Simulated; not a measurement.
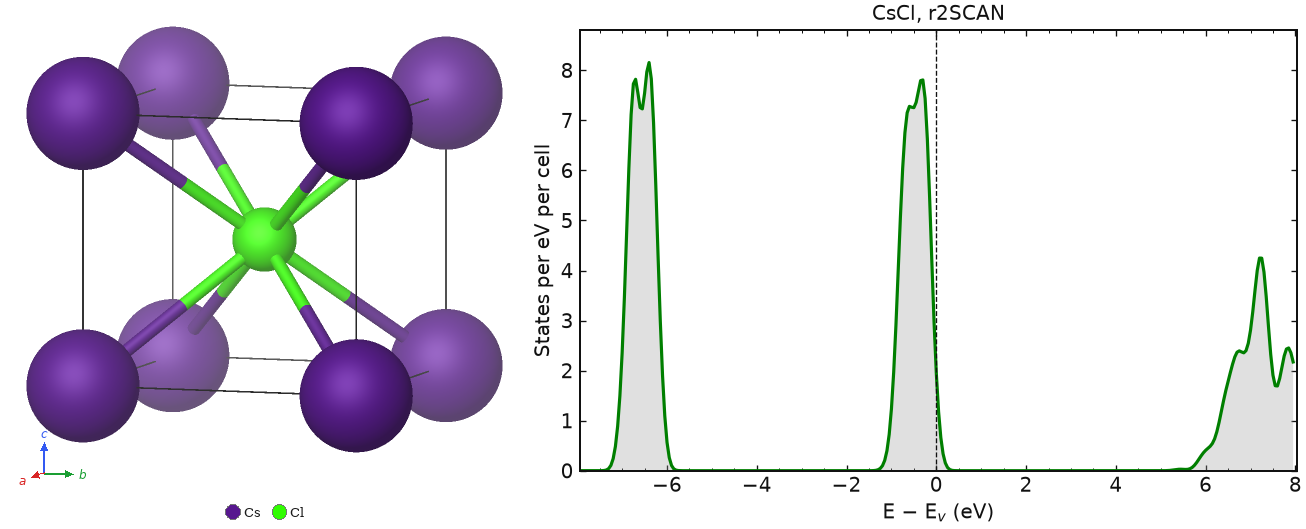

Density of states of CsCl, space group P4/mmm, 2 atoms in the cell, CsCl type, biaxial (xy) strain +4.9%, beside the structure. DFT, r2SCAN, plane waves, PAW, no spin polarisation, 6×6×6 k mesh, 500 eV cutoff. Energies are counted from the top of the valence band. The curve is built from the levels of the k mesh with Gaussians 0.3 eV wide, which also blur the band edges.

There is a gap; over the k points computed it is 5.43 eV (direct among those points). The upper group of valence states starts about 1.1 eV under the valence-band top, with a gap beneath it; it holds about 6 electrons a cell.

Run time: the r2SCAN single point behind this (2 atoms in its input) took 1.7 s (wall time) on 4 threads of Arm Neoverse V2, with a peak memory of 0.51 GiB. The host was shared with other jobs. The program was a development build.
